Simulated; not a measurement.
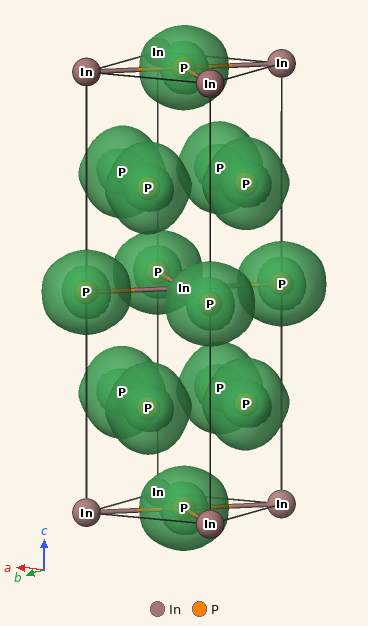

*InP3. Isosurface of the ELF at 0.7 (green), seen at an oblique angle. Core shells and regions of very low density are left out. Sticks mark near contacts.*

Space group I4/mmm; started from the TiAl3 (D0_22)_139 prototype, which need not be the ambient phase.

Theory: DFT PBE, scalar-relativistic, plane waves, PAW.

```
In P
1.0
     3.64527    0.00000    0.00000
     0.00000    3.64527    0.00000
     0.00000    0.00000   11.39818
In P
2 6
Direct
  0.00000 0.00000 0.00000
  0.50000 0.50000 0.50000
  0.50000 0.50000 0.00000
  0.00000 0.00000 0.50000
  0.50000 0.00000 0.25000
  0.00000 0.50000 0.75000
  0.00000 0.50000 0.25000
  0.50000 0.00000 0.75000
```

Q: Identify the bonds, lone pairs and shells in this picture.

A: The ELF exceeds this value in six regions wrapped around P (the valence shell of each), counted in one cell of 8 atoms. Any copies at cell faces, edges or corners count once.

Values along some short contacts:
In–P (2.58 Å): the ELF peaks at about 0.85 in the valence shell of P, 0.8 Å from its nucleus, and is about 0.50 at the midpoint.

Cost: the PBE cell relaxation behind this (4 atoms in its input) needed 1.9 min on one thread of Intel Xeon 6975P-C (Granite Rapids), with a peak memory of 0.85 GiB. Command: `dft run input.yaml --threads 1 --pin off --max-ram 2560MiB --backend cpu --events-out ev --progress --plain --runs-dir out`. The host was shared with other jobs. The program was a development build.
